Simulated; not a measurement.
**CuF: a single-point run**

Aim: a sound single-point run of CuF. The structure is shown as the input types it. The cell is built on a prototype (h-MgO type) and needn't be the phase found in nature.

Computed with an electronic-structure code (density functional or hybrid calculation with the settings of its input, plane waves (as first typed), unless a step's input says otherwise).

4 further runs of the same task are left out: 1 for a known fault of the program, 3 that didn't finish.

## Step 1: Starting point

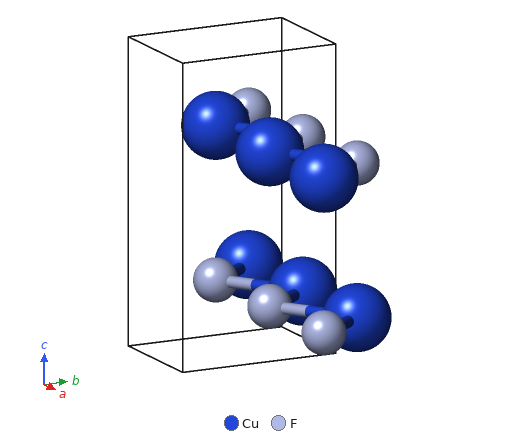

The starting structure, seen slightly off an axis (copper blue, fluorine light blue). 3×1×1 cells are drawn.

Structure file:

```xyz
4
Lattice="3.5087 0.0000 0.0000 -1.7543 3.0386 0.0000 0.0000 0.0000 5.0825" Properties=species:S:1:pos:R:3 pbc="T T T"
Cu    0.0000    2.0257    1.2706
Cu    1.7543    1.0129    3.8119
F     1.7543    1.0129    1.2706
F     0.0000    2.0257    3.8119
```

## Step 2: Input and run

input.yaml reads:

```yaml
crystal:
  lattice:
    - [3.5086571495, 0.0, 0.0]
    - [-1.7543285748, 3.0385862246, 0.0]
    - [0.0, 0.0, 5.082519893]
  atoms:
    - { symbol: Cu, position: [0.3333333333, 0.6666666667, 0.25] }
    - { symbol: Cu, position: [0.6666666667, 0.3333333333, 0.75] }
    - { symbol: F, position: [0.6666666667, 0.3333333333, 0.25] }
    - { symbol: F, position: [0.3333333333, 0.6666666667, 0.75] }
kpoints:
  mp_grid: { grid: [6, 6, 2] }
hamiltonian:
  xc: hse06
scf:
  occupations: { method: fermi_dirac, width: 0.02 }
  n_extra_bands: 5
  max_iter: 50
output:
  forces: true
  stress: true
  eigenvalues: true
basis:
  ecutrho_ratio: 2
```

Launch:

```bash
> dft run input.yaml --threads 4 --pin off --max-ram 3686MiB --backend cpu --events-out ev --progress --plain --runs-dir out
```

**Question.** How will this run end, and is anything wrong with its input?

The program finished normally, with warnings (cutoff below recommended, stress exchange threshold loose, stress scf threshold loose). Its log warns: «basis.ecutrho_ratio = 2 (ecutrho = 840 eV) is below the records' recommended 1680 eV»

The suspect setting: basis.ecutrho_ratio is 2. The density grid can't hold the products of the orbitals.

To check: delete basis.ecutrho_ratio (the default then holds).

Timing: two timed runs behind this (inputs of 4 atoms) took 21 s of wall time each, on 4 threads (processor not recorded). Of these: HSE06 single point, 21 s. The program was a development build.
